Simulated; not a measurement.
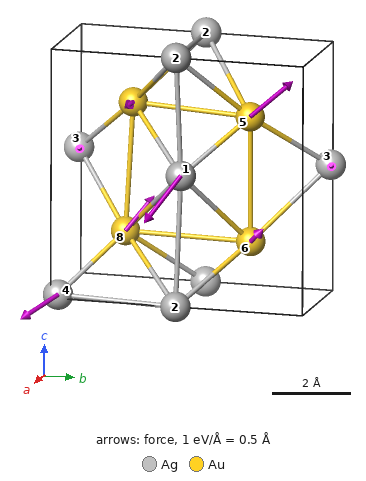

Starting geometry of a crystal of AgAu (built on the caesium chloride_221 type) (coarse preliminary run) with the computed forces as purple arrows. Style: ball-and-stick. Shown: the cell of the calculation, slightly off an axis.

The calculation used an electronic-structure code, DFT PBE, scalar-relativistic, plane waves, PAW.

Input
```yaml
crystal:
  lattice:
    - [-0.010841622, -3.3036565565, 0.0186979683]
    - [-6.6669461329, -0.021683244, 0.0662857911]
    - [0.0662857911, 0.0373959365, -6.5174315401]
  atoms:
    - { symbol: Ag, position: [0.9650919269, 0.5112442399, 0.5235383396] }
    - { symbol: Ag, position: [0.9979130197, 0.495341867, 0.0001100802] }
    - { symbol: Ag, position: [1.0668812571, -0.0004487666, 0.5120549115] }
    - { symbol: Ag, position: [0.931032699, 1.021069284, 0.0083951704] }
    - { symbol: Au, position: [0.5554340108, 0.7373877561, 0.7358246941] }
    - { symbol: Au, position: [0.4714890132, 0.7307058318, 0.2255724989] }
    - { symbol: Au, position: [0.5020441584, 0.2664973331, 0.7566160076] }
    - { symbol: Au, position: [0.5101139149, 0.2382024548, 0.2378882976] }
basis:
  ecutwfc: 420
kpoints:
  mp_grid: { grid: [8, 4, 4] }
hamiltonian:
  xc: pbe
scf:
  occupations: { method: gaussian, width: 0.1 }
output:
  forces: true
  stress: true
  eigenvalues: true
relax:
  adjacent_minimum: "off"
  f_tol: 0.015
  max_steps: 120
  cell: { stress_tol: 0.15 }
```

Launched with:
```bash
dft run input.yaml --threads 1 --pin off --max-ram 2560MiB --backend cpu --events-out ev --progress --plain --runs-dir out
```

Question: Is this structure relaxed? If not, where do the atoms go?

Answer: It isn't relaxed: the largest force vector, on Ag1, is 3.17 eV/Å. The final displacements follow the starting forces only in part (cosine between the two patterns 0.84). The atom that moves furthest relative to the cell is Ag4 (0.27 Å roughly along [3 −1 0]). By element the largest moves are Ag 0.27 Å, Au 0.23 Å. The drawn cell changes at constant volume: a 3.304 → 3.032 Å (−8.2 %), b 6.667 → 7.801 Å (+17.0 %), c 6.518 → 6.065 Å (−7.0 %), α 91.2° → 90.0°, β 90.7° → 90.0°, γ 89.6° → 90.0°. Among the contacts that change: Au5–Au7 3.151 → 3.900 Å, Ag2–Ag4 3.173 → 3.901 Å, Ag1–Ag3 3.278 → 3.901 Å, Au6–Au8 3.288 → 3.901 Å. The space group (tolerance 0.01 Å) goes from P1 (No. 1) to P4/mmm (No. 123). After 9 accepted moves (12 points after the start) the energy has fallen by 168 meV per atom. Largest force component: 2.3 eV/Å at the start, 0.00028 eV/Å at the end. Pressure: 5.80 GPa at the start and −0.05 GPa at the end. The line search rejected the trial step at point 6 of the run, counted from 0. The SCF was repeated twice at an unchanged geometry on a basis and grid sized afresh for the cell, which shifted the energy by 2.4 meV per atom at most. Cost: 9.4 min on 1 thread of Intel(R) Xeon(R) 6975P-C (Granite Rapids) (shared host), peak memory 0.87 GiB.
